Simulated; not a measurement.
Band-structure calculation, with input and output: AlP (part 2 of 2)

The same run, continued: AlP (4 atoms in the cell); DFT, HSE06, plane waves, PAW, no spin polarisation; cutoff 420 eV, 6×6×4 k-mesh, fixed occupations. The structure was built on a prototype by a generator. The geometry comes from this level: r2SCAN (a point of a series of strains). It belongs to a series of runs on one base structure; here: uniaxial_x strain +1.5%.

File bands.tsv:
```
# k_distance	band_0	band_1	band_2	band_3	band_4	band_5	band_6	band_7	band_8	band_9	band_10	band_11	band_12
# fermi_ev = 4.479296
# lock_threshold_ev = 1e-6
# [0, 0, 0] at k_distance = 0.000000
# [0.5, 0, 0] at k_distance = 0.927817
# [0.3333333333, 0.3333333333, 0] at k_distance = 1.467495
# [0, 0, 0.5] at k_distance = 2.654765
# [0.5, 0, 0.5] at k_distance = 3.582582
# [0.3333333333, 0.3333333333, 0.5] at k_distance = 4.122260
# [0, 0.5, 0] at k_distance = 4.849859
# levels_relative_to = fermi_ev
# free_energy_ev = -2590.860317
# largest_residual_norms_ev = 1.627e-4 2.790e-4 5.874e-4 7.470e-4 4.643e-4 5.051e-4 3.780e-4 6.633e-4 1.081e-3 1.720e-3 1.527e-3 9.045e-4 9.101e-4
0.000000	-12.754349	-10.932166	-6.108904	-1.138375	-1.014451	-0.118533	-0.087362	0.000000	3.059105	4.025405	4.990216	5.144443	5.659944
0.927817	-11.034717	-10.272218	-5.879990	-4.916190	-3.811008	-2.368748	-2.171924	-0.914506	2.671362	4.203723	4.861604	5.646136	7.355599
1.467495	-10.459048	-10.446971	-5.061397	-5.048975	-4.422444	-2.810794	-2.801112	-2.618837	2.971296	6.952626	7.116703	7.169850	7.426580
2.654765	-12.038575	-12.038575	-3.527539	-3.527539	-0.666725	-0.666725	-0.556178	-0.556178	3.945887	3.945887	5.552530	5.552530	5.677608
3.582582	-10.643414	-10.643414	-5.989519	-5.989519	-1.784497	-1.784497	-1.750061	-1.750061	3.058054	3.058054	4.085062	4.085062	8.050026
4.122260	-10.397731	-10.397731	-5.750025	-5.750025	-3.702178	-3.702178	-1.337390	-1.337390	3.902786	3.902786	5.585303	5.585303	7.988122
4.849859	-10.992842	-10.227030	-5.845032	-4.869286	-3.792210	-2.515795	-2.122802	-1.047525	2.507706	4.050884	4.723192	5.494510	7.416440
```

File v_z.tsv:
```
# z_ang	v_es[eV]	v_tot[eV]
# format = dft-planar-average/11
# xc	hse06
# density_cutoff_ev	1680
# datasets	Al=:simpson_from_first_knot:soft:fock:shift=0	P=:simpson_from_first_knot:soft:fock:shift=0
# lattice	3.924565990	0.000000000	0.000000000
# lattice	-1.962282995	3.348545661	0.000000000
# lattice	0.000000000	0.000000000	6.352113070
# sites	4
# site	13	-0.000000000	2.233667988	-0.002400003
# site	13	1.962282995	1.114877673	3.173656532
# site	15	-0.000000000	2.220012331	2.384442404
# site	15	1.962282995	1.128533331	5.560498940
0.000000	9.554488e-1	-7.657514e0
0.141158	1.841399e0	-6.340155e0
0.282316	2.457193e0	-5.187194e0
0.423474	3.072488e0	-3.975821e0
0.564632	3.889848e0	-2.615913e0
0.705790	4.981998e0	-1.226986e0
0.846948	6.155134e0	1.219181e-1
0.988106	7.095729e0	1.113899e0
1.129265	7.639867e0	1.561315e0
1.270423	7.785060e0	1.603666e0
1.411581	7.518529e0	1.163511e0
1.552739	6.741390e0	9.917760e-2
1.693897	5.275294e0	-1.756525e0
1.835055	3.193296e0	-4.249668e0
1.976213	8.813207e-1	-6.968668e0
2.117371	-1.237605e0	-9.494235e0
2.258529	-2.955172e0	-1.156299e1
2.399687	-4.173945e0	-1.300938e1
2.540845	-4.676221e0	-1.364071e1
2.682003	-4.245875e0	-1.330971e1
2.823161	-2.961861e0	-1.205178e1
2.964319	-1.253646e0	-1.025330e1
3.105478	3.313103e-1	-8.443669e0
3.246636	1.451324e0	-6.963617e0
3.387794	2.163956e0	-5.757544e0
3.528952	2.751417e0	-4.600934e0
3.670110	3.445623e0	-3.308002e0
3.811268	4.407857e0	-1.920626e0
3.952426	5.578495e0	-5.363911e-1
4.093584	6.670686e0	6.884938e-1
4.234742	7.418532e0	1.394855e0
4.375900	7.762257e0	1.633658e0
4.517058	7.705870e0	1.451776e0
4.658216	7.206227e0	7.219686e-1
4.799374	6.099281e0	-7.286028e-1
4.940532	4.291842e0	-2.947615e0
5.081690	2.036593e0	-5.608402e0
5.222849	-2.213425e-1	-8.277465e0
5.364007	-2.151434e0	-1.059508e1
5.505165	-3.637099e0	-1.237646e1
5.646323	-4.532058e0	-1.343761e1
5.787481	-4.581963e0	-1.360097e1
5.928639	-3.690279e0	-1.277983e1
6.069797	-2.125372e0	-1.118652e1
6.210955	-4.161699e-1	-9.320025e0
```

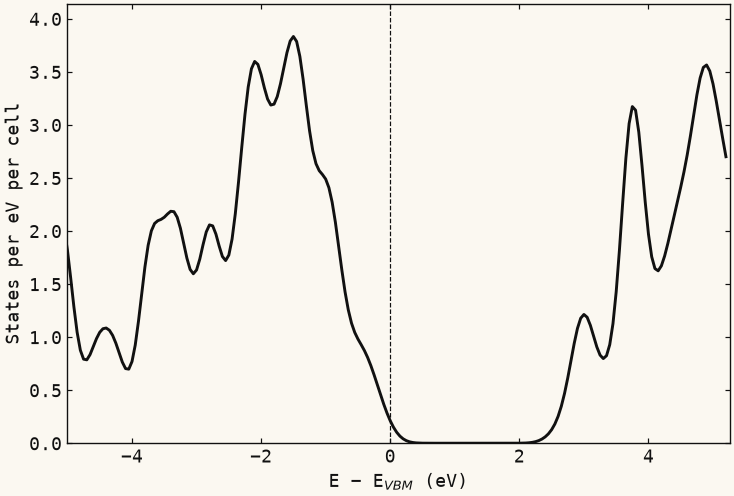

Figure 1. Density of states (the curve is built from the levels of the k mesh with Gaussians 0.4 eV wide, which also blur the band edges), with energies from the valence-band top. There is a gap of 2.51 eV on the k-point mesh. Small ripples come from the finite k-point mesh.

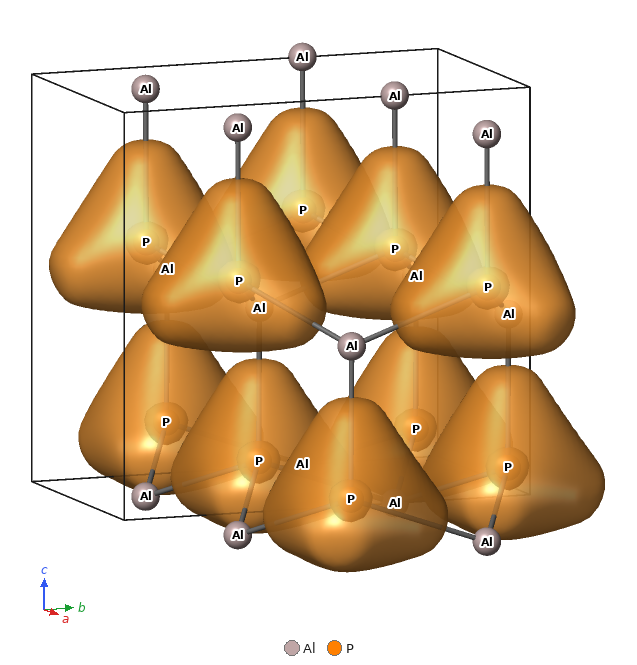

Figure 2. Isosurface of the valence electron density at 0.3 e/Å³ (orange), seen slightly off an axis. Sticks mark near contacts. The outline is the cell set on symmetry axes. At this value the density breaks into separate islands; it holds about 50 % of the electrons treated as valence. On the grid the lowest density along these lines, outside the cores, is 0.39 e/Å³ (Al–P, 2.38 Å). The plotted fields are those of the smooth pseudo-waves, so they aren't physical inside the PAW spheres.

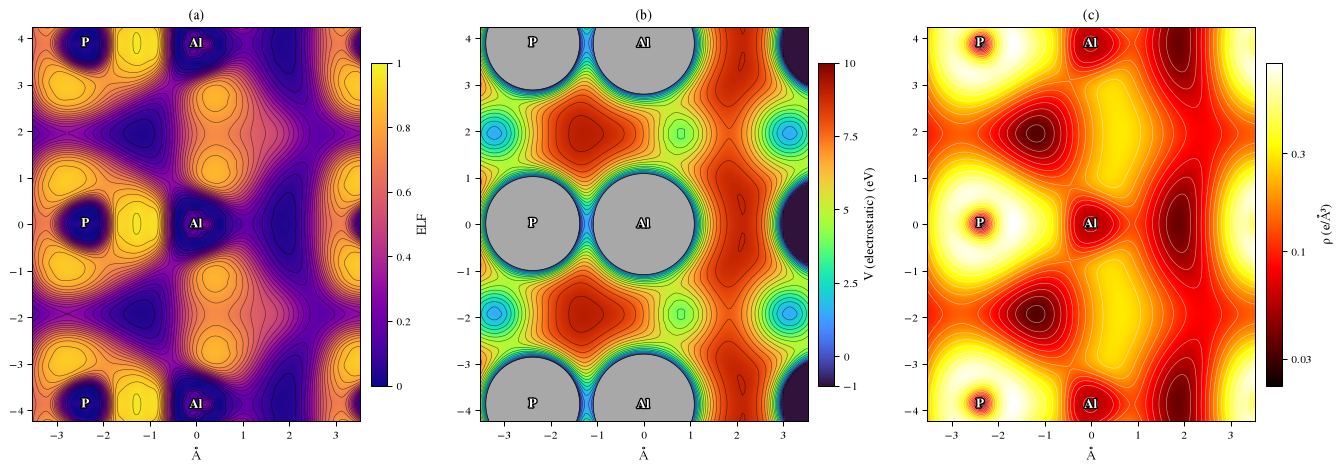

Figure 3. (a) ELF; (b) electrostatic potential energy of an electron; (c) valence charge density (pseudo) on the (110) plane of the conventional cell. Grey discs, where drawn, cover atomic cores. The section cuts through Al and P sites. Al–P (2.39 Å): the density is about 0.51 e/Å³ at the midpoint; the ELF peaks at about 0.95 between the atoms (localised, shared-pair bonding). Away from the nuclei the density in this plane falls to 0.03 e/Å³ at its lowest. Outside the cores the potential energy rises away from the atoms and is highest about 2.2 Å from the nearest atoms; outside the discs it spans about 9 eV, and its zero is arbitrary.

This output came from the following input.

The input:
```yaml
crystal:
  lattice:
    - [3.9245659903, 0.0, 0.0]
    - [-1.9622829952, 3.3485456615, 0.0]
    - [0.0, 0.0, 6.3521130705]
  atoms:
    - { symbol: Al, position: [0.3335280767, 0.6670561534, -0.0003778275] }
    - { symbol: Al, position: [0.6664719233, 0.3329438466, 0.4996221725] }
    - { symbol: P, position: [0.3314890336, 0.6629780673, 0.3753778275] }
    - { symbol: P, position: [0.6685109664, 0.3370219327, 0.8753778275] }
kpoints:
  mp_grid: { grid: [6, 6, 4] }
  band_path:
    path:
      - [0.0, 0.0, 0.0]
      - [0.5, 0.0, 0.0]
      - [0.3333333333, 0.3333333333, 0.0]
      - [0.0, 0.0, 0.5]
      - [0.5, 0.0, 0.5]
      - [0.3333333333, 0.3333333333, 0.5]
      - [0.0, 0.5, 0.0]
    npoints: 1
hamiltonian:
  xc: hse06
scf:
  occupations: { method: fixed }
  n_extra_bands: 5
output:
  forces: true
  stress: true
  eigenvalues: true
  write_density: true
  write_potential: true
  elf: true
  volumetric_format: npy
```

Run as:
```bash
dft run input.yaml --threads 4 --pin off --max-ram 4608MiB --backend cpu --events-out ev --progress --plain --runs-dir out
```

Summary:

| quantity | value |
| --- | --- |
| outcome | converged |
| space group (tolerance 0.01 Å) | Cmc2₁ (36) |
| electrons treated | 16 |
| free energy | −2590.8603 eV |
| Fermi energy | 4.479 eV |
| gap on the k-point mesh | 2.51 eV |
| pressure | −1.43 GPa |
| largest force (length of the vector) | 0.010 eV/Å |
| hardware | 4 threads of Intel Xeon @ 2.70GHz, 189 GiB of memory available, shared host |
| wall time | 2 min (CPU time 6.8 min) |
| peak memory | 2.3 GiB |

The program warns: the exchange loop's threshold is looser than advised for the stress; the SCF threshold is looser than advised for the printed stress.
